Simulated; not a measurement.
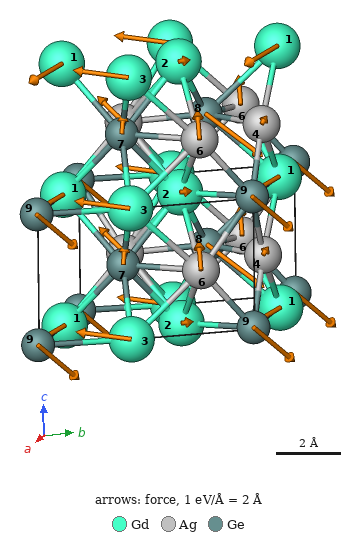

Starting geometry of crystalline GdAgGe (a generated structure, set up in P1) with the computed forces as orange arrows. The picture is a ball-and-stick view of the cell of the calculation, repeated 1 × 1 × 2 with one cell outlined, seen slightly off an axis.

The start is a distorted structure.

All numbers below come from DFT, PAW plane waves, PBE.

Input
```yaml
crystal:
  lattice:
    - [6.823919, -0.140531, 0.199205]
    - [-3.533663, 6.267966, -0.019998]
    - [0.117712, 0.054316, 4.212312]
  atoms:
    - { symbol: Gd, position: [0.413084, 0.006023, 0.008535], spin: 7.0 }
    - { symbol: Gd, position: [0.580335, 0.579685, 0.992826], spin: -7.0 }
    - { symbol: Gd, position: [0.998729, 0.428375, 0.001041], spin: 7.0 }
    - { symbol: Ag, position: [0.745698, 0.993521, 0.50213] }
    - { symbol: Ag, position: [0.249003, 0.258052, 0.485463] }
    - { symbol: Ag, position: [0.002617, 0.75439, 0.484804] }
    - { symbol: Ge, position: [0.663626, 0.328858, 0.494582] }
    - { symbol: Ge, position: [0.317344, 0.652531, 0.512463] }
    - { symbol: Ge, position: [0.00016, 0.99476, 0.014947] }
kpoints:
  mp_grid: { grid: [3, 3, 4], shift: [0.0, 0.5, 0.5] }
magnetization:
  spin_polarized: true
scf:
  occupations: { method: fermi_dirac }
  lower_state_search: "off"
hamiltonian:
  pseudopotentials: { kind: paw }
  xc: pbe
basis:
  ecutwfc: 420
  fft_grid_basis: typed
relax:
  max_steps: 40
  f_tol: 0.03
output:
  forces: true
  stress: true
  eigenvalues: true
  populations: true
  elf: true
  write_potential: true
  volumetric_format: npy
  dos:
    e_range: [-12, 8]
    de: 0.05
    projected: { site_lists: { Ag: [Ag], Gd: [Gd], Ge: [Ge] } }
  bader: false
checkpoint:
  read: saved_state
```

Command:
```bash
dft run input.yaml --threads 2 --pin off --max-ram 4096MiB --backend cpu --events-out ev --progress --plain --runs-dir out
```

**What follows when this structure is relaxed?**

It isn't relaxed: the largest force vector, on Ge8, is 1.33 eV/Å. The atoms end up moving mostly along the starting forces (cosine between the two patterns 0.94). The largest move is that of Ge8, 0.12 Å along [1 1 −1]. By element the largest moves are Ge 0.12 Å, Gd 0.08 Å, Ag 0.07 Å. The cell stays as it was. Among the contacts that change: Gd3–Ge9 3.126 → 2.962 Å, Ag6–Ge9 2.642 → 2.789 Å, Ag5–Ge9 2.792 → 2.656 Å, Gd1–Ge8 3.101 → 2.970 Å. The space group stays P1 (No. 1). Over 3 geometry steps the energy falls by 28.9 meV per atom. The largest force component goes from 1 to 0.03 eV/Å.

Timing: the run behind this (9 atoms in its input) took 3.5 min (wall time) on 2 threads of Intel Xeon Platinum 8259CL (Skylake/Cascade Lake), with a peak memory of 0.97 GiB. The host was shared with other jobs. The program was a development build.
